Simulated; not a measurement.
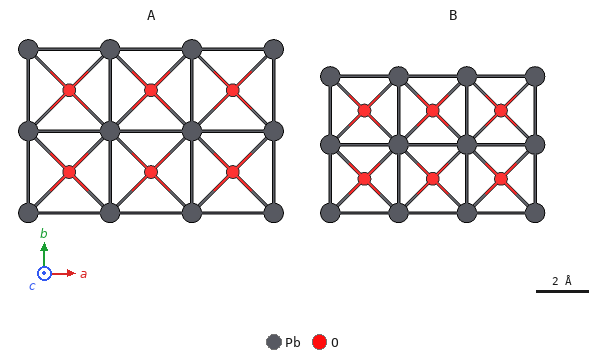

Two geometries of crystalline PbO (built on the CsCl type), drawn at one scale. One is the start of a relaxation, the other its converged end. Style: ball-and-stick. Shown: the cell of the calculation, repeated 3 × 2 × 1 with one cell outlined, along the c axis.

Theory: DFT, PBEsol, plane waves, PAW. (plane-wave cutoff 420 eV; k-point mesh 8 × 8 × 8; occupations fermi dirac; smearing width 0.03 eV; no spin polarisation; cell and atoms relaxed; force threshold 0.01 eV/Å; at most 120 steps)

Question: Which geometry has the lower energy?

Answer: Structure A is the relaxed one. The atoms keep their places relative to the cell (all moves are under 0.005 Å). Cell: a = b = c 2.636 → 3.159 Å (+19.8 %). Volume +72.1 %. Some distances before and after: Pb–Pb 2.636 → 3.159 Å, O–Pb 2.283 → 2.735 Å. The space group stays Pm-3m (No. 221). After 9 accepted moves (12 points after the start) the energy has fallen by 2595 meV per atom. All forces vanish by symmetry, so only the cell relaxes. The pressure goes from 209.58 to 0.01 GPa. At 3 points the geometry stayed and the basis and grid were re-selected for the new cell (energy shift of 163 meV per atom at most each time). The run took 16 s on 2 threads of Intel(R) Xeon(R) Processor @ 2.50GHz (Skylake/Cascade Lake), on a shared host, peak memory 0.34 GiB.
